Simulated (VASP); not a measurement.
## CoO: optical-spectrum calculation (part 4 of 4)

The same run, continued: CoO (P-6m2, 2 atoms in the cell); Kohn-Sham DFT of a periodic cell, PBEsol, VASP PAW PBE potentials, recommended, spin-polarised (VASP 6.6.1); cutoff 520 eV, 11×11×10 k-mesh, Gaussian smearing of 0.02 eV, collinear spins. The structure was built on a prototype by a generator; it need not be a known phase.

Geometry of the input (Å; fractional positions):
```
2.8285  0.0000  0.0000
-1.4142  2.4495  0.0000
0.0000  0.0000  2.7217
Co 0.0000  0.0000  0.5000
O  0.6667  0.3333  0.0000
```

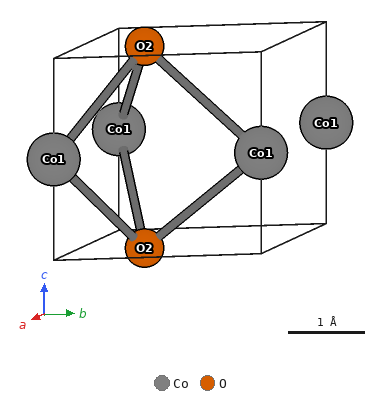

The structure (ball-and-stick view of the cell of the calculation, seen slightly off an axis; atoms are numbered from 1 in the order of the input).

### Key numbers

| quantity | value |
| --- | --- |
| outcome | converged |
| space group (tolerance 0.01 Å) | P-6m2 (187) |
| electrons treated | 15 |
| free energy | −13.9003 eV |
| Fermi energy of the self-consistent step | 8.111 eV |
| gap on the k-point mesh | none (metallic) |
| net moment of the cell | 3.00 μB |
| pressure | −10.58 GPa |
| largest force (length of the vector) | under 0.001 eV/Å |
| hardware | 1 thread of Intel Xeon @ 2.90GHz (Ice Lake), 64 GiB of memory available, shared host |
| wall time | 3.4 min |
| peak memory | 0.47 GiB |

### Remarks

The cell is under a tension of 10.6 GPa at this level, so it is not at its volume of zero pressure.
